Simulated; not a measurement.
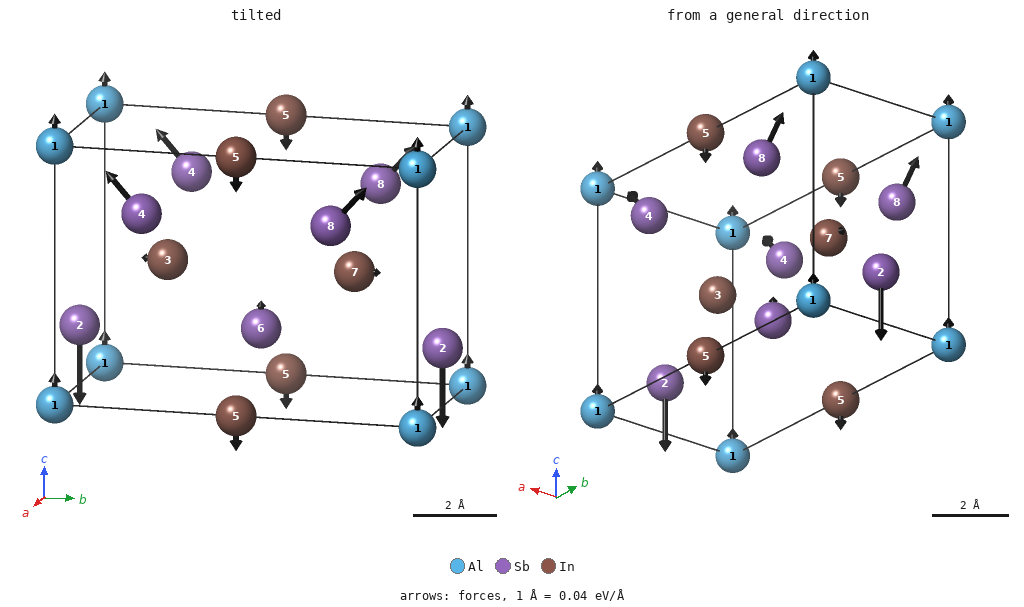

An orthographic spheres-only view of the structure, slightly off an axis and from a general direction. The parallelepiped is the simulation cell. The arrows are the computed forces on the atoms.

System: AlIn$_{3}$Sb$_{4}$. The calculation used DFT, PBE with spin-orbit coupling, plane waves, PAW, with a basis cut at 420 eV, k-grid 6×4×4, Fermi-Dirac smearing of 0.02 eV, no moments seeded, so the run stays non-magnetic, spinor wavefunctions.

Question: Are the forces small enough to call this converged?

Answer: No. The atoms still feel forces of up to about 0.062 eV/Å, above a usual threshold of 0.01 to 0.03 eV/Å.

Question: Identify the atom with the maximum force.

Answer: Sb2, about 0.062 eV/Å.

It derives from a structure type filled with these elements by a generator (whether the compound takes this form wasn't checked). Earlier steps of the study may have refined or changed the cell and positions. It went into a calculation with the program.

Run time: the run behind this (8 atoms in its input) needed 3.4 min of wall time on 4 threads of Arm Neoverse V1, with a peak memory of 3.5 GiB. The host was shared, so the time is rough. The program was a development build.
